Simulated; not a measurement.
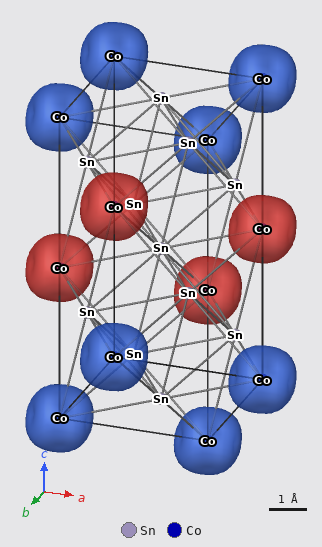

CoSn3. Isosurfaces of the spin density (up minus down) at +0.05 (blue) and −0.05 e/Å³ (red), seen at an oblique angle. Sticks mark near contacts.

Space group P4/mmm; started from the Cu3Au (L1_2) prototype, which need not be the ambient phase; spin-polarised.

These are results of DFT PBEsol, scalar-relativistic, plane waves, PAW, not measurements.

The density is the valence pseudo-density of a PAW calculation; it isn't the true density close to the nuclei.

```xyz
8
Lattice="4.3356 0.0000 0.0000 0.0000 4.3356 0.0000 0.0000 0.0000 9.0633" Properties=species:S:1:pos:R:3 pbc="T T T"
Sn    0.0000    2.1678    2.2658
Sn    2.1678    0.0000    2.2658
Sn    2.1678    2.1678    0.0000
Co    0.0000    0.0000    0.0000
Sn    0.0000    2.1678    6.7975
Sn    2.1678    0.0000    6.7975
Sn    2.1678    2.1678    4.5316
Co    0.0000    0.0000    4.5316
```

> Where is the spin, and how is it ordered?

The largest spin moments sit on Co: +1.5 μB and −1.5 μB in one cell of 8 atoms: antiferromagnetic in this solution, which needn't be the ground state, with some nearest magnetic neighbours parallel and some opposed. The cell of the calculation (8 atoms) carries 0.0 μB of net spin moment.

Timing: the PBEsol cell relaxation behind this (8 atoms in its input) took 7.1 min of wall time on one thread of AMD EPYC 7R43 (Zen 3), with a peak memory of 1.1 GiB. Launch command: `dft run input.yaml --threads 1 --pin off --max-ram 2560MiB --backend cpu --events-out ev --progress --plain --runs-dir out`. The host was shared, so the time is rough. The program was a development build.
